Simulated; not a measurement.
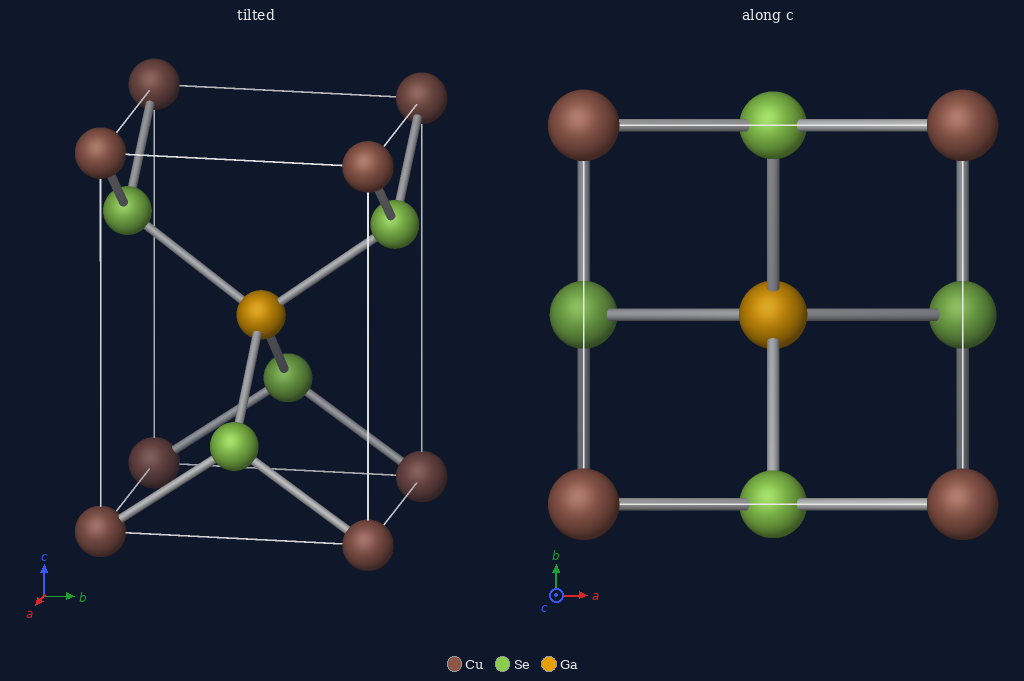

The crystal in a ball-and-stick representation, seen slightly off an axis and along the c axis. The frame is the conventional unit cell; atoms at its boundary are shown with their periodic copies.

GaCuSe₂, space group P-4m2 (No. 115), a = 3.931 Å, b = 3.931 Å, c = 5.642 Å, α = 90.00°, β = 90.00°, γ = 90.00°. Its origin is a structure type filled with these elements by a generator (whether the compound takes this form wasn't checked). Earlier steps of the study may have refined or changed the cell and positions. It went into a calculation with the program.

This one geometry was computed with an electronic-structure code (DFT, plane waves, PAW) at four levels of theory: PBE0, r2SCAN, PBE with spin-orbit coupling and HSE06. It was relaxed beforehand with r2SCAN.

Question: Which level gives the highest pressure at this volume, and what does that say about its equilibrium volume?

Answer: Highest: PBE with spin-orbit coupling (2.6 GPa), which points to the largest equilibrium volume. Lowest, with the smallest volume: r2SCAN (0.0 GPa). Levels within 0.5 GPa of each other can't be told apart.

Question: How does the band gap change with the level of theory?

Answer: PBE with spin-orbit coupling: a gap of 0.07 eV, direct; r2SCAN: a gap of 0.23 eV, direct; HSE06: a gap of 0.97 eV, direct; PBE0: a gap of 1.61 eV, direct.

Question: Collect the results in a table.

Answer:
| level | cutoff (eV) | k-mesh of the run's cell | gap (eV) | pressure (GPa) |
| --- | --- | --- | --- | --- |
| PBE0 | 420 | 4×4×4 | 1.61 | 0.8 |
| r2SCAN | 500 | 6×6×4 | 0.23 | 0.0 |
| PBE with spin-orbit coupling | 420 | 6×6×4 | 0.07 | 2.6 |
| HSE06 | 420 | 4×4×4 | 0.97 | 1.0 |

Gaps are taken on the k-mesh or band path of each run.

Time and hardware: 4 timed runs behind this (inputs of 4 atoms) took 15 s to 2.4 min of wall time each, on 2 threads (processor not recorded). Of these: r2SCAN single point, 15 s; PBE0 single point, 2.2 min; HSE06 single point, 2.4 min. Launch command: `dft run input.yaml --threads 2 --pin off --max-ram 2211MiB --backend cpu --events-out ev --progress --plain --runs-dir out`. The times give a sense of scale, and aren't a controlled comparison. The program was a development build.
